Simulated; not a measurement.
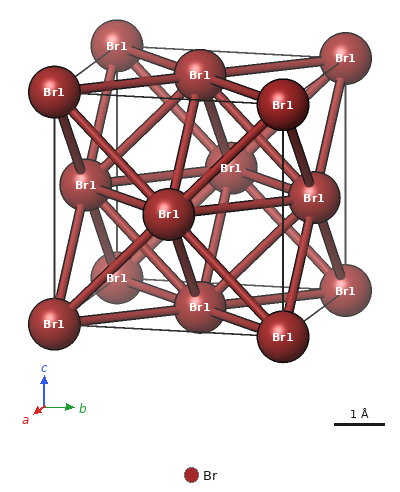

**Figure 1.** The structure as given in the input (ball-and-stick view of the cell 4 times as large as that of the calculation, set on its symmetry axes, seen slightly off an axis; atoms are numbered from 1 in the order of the input). An atom can appear more than once, as a periodic image.

## What a change does: geometry relaxation on Br

System: Br (Fm-3m, 1 atom in the cell).
Method of the first run: DFT, LDA, plane waves, PAW, no spin polarisation.

The structure was built on a prototype by a generator; it need not be a known phase. Text and figures count atoms from 1; the logs count them from 0 in places.

**Input, the first run**
```yaml
crystal:
  lattice:
    - [0.0, 2.381101578, 2.381101578]
    - [2.381101578, 0.0, 2.381101578]
    - [2.381101578, 2.381101578, 0.0]
  atoms:
    - { symbol: Br, position: [0.0, 0.0, 0.0] }
kpoints:
  mp_grid: { grid: [14, 14, 14] }
scf:
  occupations: { method: tetrahedron }
  initial_density: { chi_scale: 0.1 }
hamiltonian:
  xc: lda
  pseudopotentials: { kind: paw }
output:
  forces: true
  stress: true
relax:
  f_tol: 0.005
  max_steps: 40
  cell: {}
```

Launched with:
```bash
dft run input.yaml --threads 1 --pin off --max-ram 2048MiB --backend cpu --events-out ev --progress --plain --runs-dir out
```

Hardware: 1 thread of Arm Neoverse V1, 112 GiB of memory available, shared host.

**Output, shortened to warnings, some set-up lines, iterations and results (the first run)**
```
Warning: relax: with tetrahedron occupations the Hellmann–Feynman forces and the energy need not agree along the walk (scf.occupations.method in the input reference, under Limitations); prefer a smearing scheme for the relaxation and re-run the relaxed geometry with tetrahedron occupations for the final energies/DOS
Warning: output.forces, output.stress, relax.cell or npt_langevin: where a Kohn–Sham band that disperses or a degenerate level is filled in part under the method tetrahedron, the forces or the stress that this run publishes need not agree with its energy (scf.occupations.method in the input reference, under Limitations); prefer a smearing scheme for the forces or the stress
Basis set: ecut = 420 eV, 531 PW (Γ)
Symmetry: 48 space group operations
k-points: 104 of 2744
Initial density: superposition of atomic densities (chi_scale 0.1, normalization cell)
[...]
SCF iter   1: F=—  HF=-2693.254462 eV  |F-HF|=—  |Δ(HF+E_count)|=         —  Δρ=4.93e-3  dr2=4.91e-3  ethr=3.10e-3  ⟨swp⟩=6.6  Hψ=7296  notcnv=0
SCF iter   2: F=—  HF=-2693.253847 eV  |F-HF|=—  |Δ(HF+E_count)|=   6.16e-4  Δρ=3.12e-3  dr2=2.48e-3  ethr=7.02e-5  ⟨swp⟩=2.8  Hψ=2258  notcnv=0  defer=18
SCF iter   3: F=—  HF=-2693.254545 eV  |F-HF|=—  |Δ(HF+E_count)|=   6.99e-4  Δρ=2.63e-3  dr2=2.62e-3  ethr=3.54e-5  ⟨swp⟩=2.1  Hψ=1603  notcnv=0  defer=30
SCF iter   4: F=—  HF=-2693.253804 eV  |F-HF|=—  |Δ(HF+E_count)|=   7.42e-4  Δρ=1.50e-3  dr2=8.52e-4  ethr=3.54e-5  ⟨swp⟩=1.0  Hψ=803  notcnv=0  defer=30
SCF iter   5: F=—  HF=-2693.253466 eV  |F-HF|=—  |Δ(HF+E_count)|=   3.37e-4  Δρ=2.31e-4  dr2=1.99e-5  ethr=1.22e-5  ⟨swp⟩=2.9  Hψ=1545  notcnv=0  defer=30
[... 36 lines ...]
SCF iter   3: F=—  HF=-2693.336689 eV  |F-HF|=—  |Δ(HF+E_count)|=   1.46e-7  Δρ=1.61e-6  dr2=2.35e-10  ethr=2.79e-9  ⟨swp⟩=2.4  Hψ=1394  notcnv=0
SCF iter   4: F=—  HF=-2693.336689 eV  |F-HF|=—  |Δ(HF+E_count)|=   2.15e-9  Δρ=6.05e-7  dr2=2.67e-11  ethr=1.00e-12  ⟨swp⟩=7.0  Hψ=3428  notcnv=0
SCF iter   5: F=-2693.336689 eV  HF=-2693.336689 eV  |F-HF|=1.82e-12  |Δ(HF+E_count)|=  6.46e-10  Δρ=1.39e-7  dr2=2.44e-12  ethr=1.00e-12  ⟨swp⟩=5.9  Hψ=2940  notcnv=0
SCF 6 converged in 5 iterations: F = -2693.336689 eV  dr2 = 2.44e-12
relax step   6: F+E_penalty+E_count = -2693.33668937 eV  Δ(F+E_penalty+E_count) = +8.267e-4 eV  max|allowed force component| = 0.000e0 eV/Å  Δτ_max = 0.0000 Å  P = -0.006 GPa …
basis re-selected at this cell: Δ(F+E_penalty+E_count) = +8.267e-4 eV, ΔP = -0.001 GPa vs the last step (what re-selecting the basis moved, of the pressure what is left beyond the Pulay correction that the steps carried, after the strain that the cell walked since its last selection, with what the …
SCF converged after 5 iterations
Stability not checked: this state was not tested for a lower state beside it, because cold or Methfessel-Paxton smearing, or corrected tetrahedra, fill the levels in a way that the test cannot read (fill_not_monotonic; see scf.lower_state_search)
Free energy (F): -2693.336689 eV
Harris-Foulkes:  -2693.336689 eV  (|F-HF|=1.82e-12)
Internal energy: -2693.336689 eV  (E = F + TS)
E sigma→0 (E₀):  -2693.336689 eV
Entropy (-TS):   -0.000000 eV (-0.000 meV/atom)
Fermi energy:    5.686096 eV
--- Per-component energies (eV) ---
  E_band       = -1.021346
  E_kinetic    = 132.637293
  E_local      = -145.673039  (includes V_loc(G=0)·N_el)
  E_nonlocal   = 71.613196
  E_hartree    = 28.119185
  E_xc         = -259.858161
  E_vxc        = -103.262588  (∫ρ·V_xc dr)
  E_paw        = -2161.108747  (= ΣΔE_a)
  E_vpaw       = -12.574566  (= ΣTr[D̂ρ^β])
  E_aug_tail   = -0.000000  (compensation charges beyond the density's cutoff)
  E_ewald      = -359.272927
  E_core_change = 0.206511  (= ΣΔE_core)
  E_smearing   = -0.000000  (= −TS)
  E_closure    = 0.000000  (closes the sum)
  Σ components = -2693.336689   (vs F -2693.336689, Δ=0.00e0)
--- Forces (eV/Å), atoms counted from 1 ---
  atom   1  Br    -0.00000000     0.00000000     0.00000000
  max |Σ_I F_I| component: 9.86e-31 eV/Å
--- Stress (GPa, compression-positive) ---
       -0.006093      -0.000000      -0.000000
       -0.000000      -0.006093       0.000000
       -0.000000       0.000000      -0.006093
  P = ⅓ Tr σ = -0.0061 GPa (-0.061 kbar)
--- Relaxed structure (5 steps of the walk, 5 accepted, 1 SCFs on fresh bases) ---
  F+E_penalty+E_count = -2693.33668937 eV   max|allowed force component| = 0.000e0 eV/Å   (the final SCF, on the basis selected at the relaxed cell)
  cell:  # Å, volume = 22.8139 Å³
    - [-4.5539772359993895e-34, 2.251073479189859, 2.251073479189859]
    - [2.251073479189859, -3.662310167044749e-34, 2.251073479189859]
    - [2.251073479189859, 2.251073479189859, 8.916901057567282e-35]
  atoms:
[...]
```

The input of the second run differs as follows (lines with − go, lines with + come):
```diff
-  occupations: { method: tetrahedron }
-  initial_density: { chi_scale: 0.1 }
+  occupations: { method: fermi_dirac, width: 0.1 }
```

What does this change do to the results?

The energy of the second run (smearing taken to zero) is 0.44 meV per atom higher, which comes mainly from the change of smearing; a solver setting shouldn't move a converged energy. The volume per atom goes from 22.81 to 22.95 Å³. The SCF takes 25 iterations over all geometry steps against 34. The two runs start from different initial densities, which also moves the count.

**Output, shortened to warnings, some set-up lines, iterations and results (the second run)**
```
Basis set: ecut = 420 eV, 531 PW (Γ)
Symmetry: 48 space group operations
k-points: 104 of 2744
Initial density: superposition of atomic densities (neutral atoms: chi_scale 0, normalization atom), corrected by the library's trained network
[...]
SCF iter   1: F=—  HF=-2693.283063 eV  |F-HF|=—  |Δ(HF+E_count)|=         —  Δρ=3.58e-3  dr2=1.44e-3  ethr=1.77e-3  ⟨swp⟩=8.1  Hψ=7392  notcnv=0
SCF iter   2: F=—  HF=-2693.283352 eV  |F-HF|=—  |Δ(HF+E_count)|=   2.89e-4  Δρ=1.77e-3  dr2=3.84e-4  ethr=2.06e-5  ⟨swp⟩=2.1  Hψ=1899  notcnv=0
SCF iter   3: F=—  HF=-2693.283409 eV  |F-HF|=—  |Δ(HF+E_count)|=   5.69e-5  Δρ=1.98e-4  dr2=1.29e-5  ethr=5.48e-6  ⟨swp⟩=1.0  Hψ=845  notcnv=0
SCF iter   4: F=—  HF=-2693.283403 eV  |F-HF|=—  |Δ(HF+E_count)|=   5.99e-6  Δρ=2.75e-5  dr2=2.07e-7  ethr=1.84e-7  ⟨swp⟩=2.4  Hψ=1221  notcnv=0
SCF iter   5: F=-2693.283403 eV  HF=-2693.283403 eV  |F-HF|=5.96e-10  |Δ(HF+E_count)|=   7.89e-8  Δρ=3.41e-6  dr2=1.53e-9  ethr=2.95e-9  ⟨swp⟩=2.4  Hψ=1239  notcnv=0
[... 27 lines ...]
SCF iter   3: F=—  HF=-2693.358488 eV  |F-HF|=—  |Δ(HF+E_count)|=   1.46e-7  Δρ=3.48e-6  dr2=6.88e-10  ethr=2.55e-9  ⟨swp⟩=1.2  Hψ=897  notcnv=0
SCF iter   4: F=—  HF=-2693.358488 eV  |F-HF|=—  |Δ(HF+E_count)|=   1.05e-9  Δρ=6.61e-7  dr2=3.32e-11  ethr=9.82e-12  ⟨swp⟩=3.0  Hψ=1390  notcnv=0
SCF iter   5: F=-2693.358488 eV  HF=-2693.358488 eV  |F-HF|=5.46e-12  |Δ(HF+E_count)|=  1.27e-11  Δρ=2.59e-7  dr2=8.16e-12  ethr=1.00e-12  ⟨swp⟩=6.0  Hψ=3093  notcnv=0
SCF 6 converged in 5 iterations: F = -2693.358488 eV  dr2 = 8.16e-12
relax step   6: F+E_penalty+E_count = -2693.35848824 eV  Δ(F+E_penalty+E_count) = +8.013e-4 eV  max|allowed force component| = 0.000e0 eV/Å  Δτ_max = 0.0000 Å  P = -0.006 GPa …
basis re-selected at this cell: Δ(F+E_penalty+E_count) = +8.013e-4 eV, ΔP = -0.000 GPa vs the last step (what re-selecting the basis moved, of the pressure what is left beyond the Pulay correction that the steps carried, after the strain that the cell walked since its last selection, with what the …
SCF converged after 5 iterations
Free energy (F): -2693.358488 eV
Harris-Foulkes:  -2693.358488 eV  (|F-HF|=5.46e-12)
Internal energy: -2693.314019 eV  (E = F + TS)
E sigma→0 (E₀):  -2693.336254 eV
Entropy (-TS):   -0.044469 eV (-44.469 meV/atom)
Fermi energy:    5.617668 eV
--- Per-component energies (eV) ---
  E_band       = -1.445020
  E_kinetic    = 132.627193
  E_local      = -146.618155  (includes V_loc(G=0)·N_el)
  E_nonlocal   = 71.607644
  E_hartree    = 28.368061
  E_xc         = -259.832782
  E_vxc        = -103.227699  (∫ρ·V_xc dr)
  E_paw        = -2161.103448  (= ΣΔE_a)
  E_vpaw       = -12.570106  (= ΣTr[D̂ρ^β])
  E_aug_tail   = -0.000000  (compensation charges beyond the density's cutoff)
  E_ewald      = -358.569043
  E_core_change = 0.206511  (= ΣΔE_core)
  E_smearing   = -0.044469  (= −TS)
  E_closure    = -0.000000  (closes the sum)
  Σ components = -2693.358488   (vs F -2693.358488, Δ=0.00e0)
--- Forces (eV/Å), atoms counted from 1 ---
  atom   1  Br    -0.00000000    -0.00000000     0.00000000
  max |Σ_I F_I| component: 3.71e-30 eV/Å
--- Stress (GPa, compression-positive) ---
       -0.006225       0.000000       0.000000
        0.000000      -0.006225       0.000000
        0.000000       0.000000      -0.006225
  P = ⅓ Tr σ = -0.0062 GPa (-0.062 kbar)
--- Relaxed structure (5 steps of the walk, 5 accepted, 1 SCFs on fresh bases) ---
  F+E_penalty+E_count = -2693.35848824 eV   max|allowed force component| = 0.000e0 eV/Å   (the final SCF, on the basis selected at the relaxed cell)
  cell:  # Å, volume = 22.9485 Å³
    - [-9.967822115272046e-34, 2.255492419335384, 2.2554924193353845]
    - [2.255492419335384, -8.789516180824841e-34, 2.2554924193353845]
    - [2.255492419335384, 2.255492419335384, 1.3693812338406892e-34]
  atoms:
    - { symbol: Br, position: [0.0, 0.0, 0.0] }
```

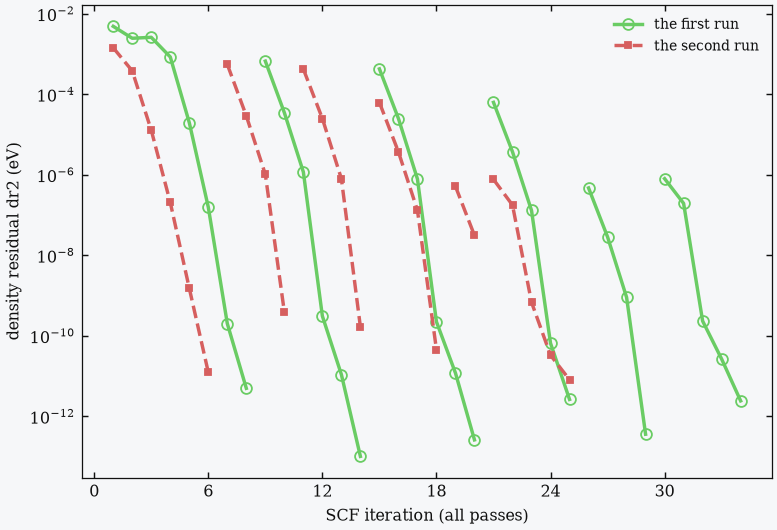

**Figure 2.** Convergence of the two runs: density residual dr2 against the SCF iteration. A break in a curve parts two SCF passes. The first run takes 34 iterations in all, and the second run takes 25.

**The two runs side by side**

```tsv
quantity	the first run	the second run
outcome	converged	converged
free energy per atom (eV)	−2693.3367	−2693.3585
energy per atom, smearing taken to zero (eV)	−2693.3367	−2693.3363
pressure (GPa)	−0.01	−0.01
volume per atom (Å³)	22.81	22.95
largest force (eV/Å)	0.000	0.000
SCF iterations	34	25
irreducible k-points	104	104
wall time (shared host)	7.9 s	6.6 s
```

For both runs: The cell holds an odd number of electrons but the run has no spin polarisation. For the first run: Warnings: forces and stress from tetrahedron occupations may miss the slope of the energy.
